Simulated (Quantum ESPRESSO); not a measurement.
# Energy of AgAu along an even scaling of the cell

System: AgAu (2 atoms in the cell).
Method: Kohn-Sham DFT of a periodic cell, PBE, SSSP 1.3 efficiency PBE, no spin polarisation (Quantum ESPRESSO 7.5).

The 7 runs differ only in the geometry, by an even scaling of the cell at fixed fractional positions. The structure was made by swapping elements on the sites of another compound; it need not be a known phase.

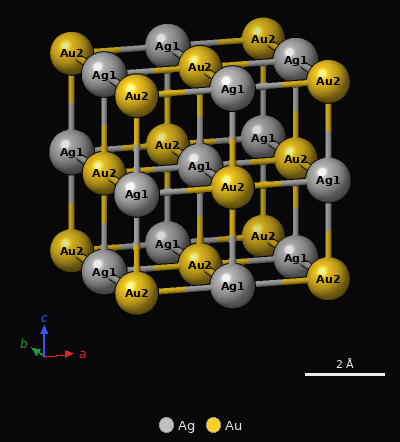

Figure 1. The structure of run 4 (ball-and-stick view of the cell 4 times as large as that of the calculation, set on its symmetry axes, seen slightly off an axis; atoms are numbered from 1 in the order of the input). An atom can appear more than once, as a periodic image.

## Input of run 4
```
&CONTROL
  calculation = 'scf'
  prefix = 'pwscf'
  outdir = './tmp'
  pseudo_dir = './pseudo'
  tstress = .true.
  disk_io = 'nowf'
/
&SYSTEM
  ibrav = 0
  nat = 2
  ntyp = 2
  ecutwfc = 60
  nbnd = 27
  occupations = 'smearing'
  smearing = 'fd'
  degauss = 0.00367493
/
&ELECTRONS
  conv_thr = 4d-10
  electron_maxstep = 120
  mixing_beta = 0.5
/
ATOMIC_SPECIES
Ag   107.8682 Ag_ONCV_PBE-1.0.oncvpsp.upf
Au   196.9666 Au_ONCV_PBE-1.0.oncvpsp.upf
CELL_PARAMETERS angstrom
   0.0000000000    2.5837771300    2.5837771300
   2.5837771300    0.0000000000    2.5837771300
   2.5837771300    2.5837771300    0.0000000000
ATOMIC_POSITIONS crystal
Ag     0.5000000000    0.5000000000    0.5000000000
Au     0.0000000000    0.0000000000    0.0000000000
K_POINTS automatic
9 9 9 0 0 0
```

Command:
```bash
OMP_NUM_THREADS=1 pw.x -in pw.in > pw.out
```

Lattice vectors (Å) and fractional positions of run 4:
```
   0.000000    2.583777    2.583777
   2.583777    0.000000    2.583777
   2.583777    2.583777    0.000000
Ag  0.500000  0.500000  0.500000
Au  0.000000  0.000000  0.000000
```

Run 3 differs from it as follows:
```diff
-   0.0000000000    2.5837771300    2.5837771300
-   2.5837771300    0.0000000000    2.5837771300
-   2.5837771300    2.5837771300    0.0000000000
+   0.0000000000    2.5664358214    2.5664358214
+   2.5664358214    0.0000000000    2.5664358214
+   2.5664358214    2.5664358214    0.0000000000
```

## Results, with one run withheld

```csv
run,volume per atom (Å³),"free energy per atom, from the lowest run given (meV)",pressure (GPa)
1,16.214,353.25,42.28
2,16.559,268.53,36.42
3,16.904,?,?
4,17.249,133.56,26.54
5,17.594,80.87,22.38
6,17.939,36.66,18.67
7,18.284,0.00,15.35
```

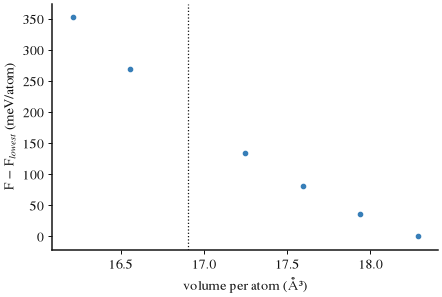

Figure 2. Free energy per atom of the runs given; the dotted line marks run 3.

Fit the runs given and predict run 3.

A cubic polynomial in V^(−2/3) (the Birch–Murnaghan form), fitted to the 6 runs given, misses them by at most 0.01 meV per atom. With x = V^(−2/3) − 0.14961 Å⁻², it reads F = 128.35 + 28316 x + 9.4546e+05 x² + 4.5593e+06 x³ (meV per atom). At run 3 it gives 195.72 meV per atom, and the run itself gives 195.73. The slope of the fit gives a pressure −dF/dV of 31.25 GPa there, and the run prints 31.20 GPa. The fit has no minimum inside this range.

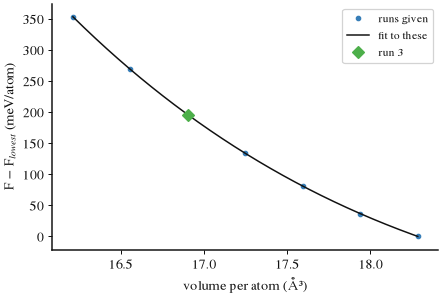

Figure 3. The fit and the withheld run.

## Some lines of the output (run 3)
```
[...]
     number of k points=    35  Fermi-Dirac smearing, width (Ry)=  0.0037
     total energy              =    -561.91228574 Ry
     total energy              =    -561.92175115 Ry
     total energy              =    -561.92368509 Ry
     total energy              =    -561.92380337 Ry
     total energy              =    -561.92381362 Ry
     total energy              =    -561.92381392 Ry
     total energy              =    -561.92381399 Ry
     total energy              =    -561.92381398 Ry
     the Fermi energy is    19.0435 ev
!    total energy              =    -561.92381399 Ry
     The total energy is F=E-TS. E is the sum of the following terms:
     Computing stress (Cartesian axis) and pressure
          total   stress  (Ry/bohr**3)                   (kbar)     P=      312.02
```

Notes: Spin–orbit coupling is left out, which matters for Au.

Cost: 7 timed runs behind this (PBE single point; inputs of 2 atoms) needed 33 to 34 s of wall time each (median 33 s), on one thread of Arm Neoverse V1. The hosts were shared with other jobs, which can slow a run.
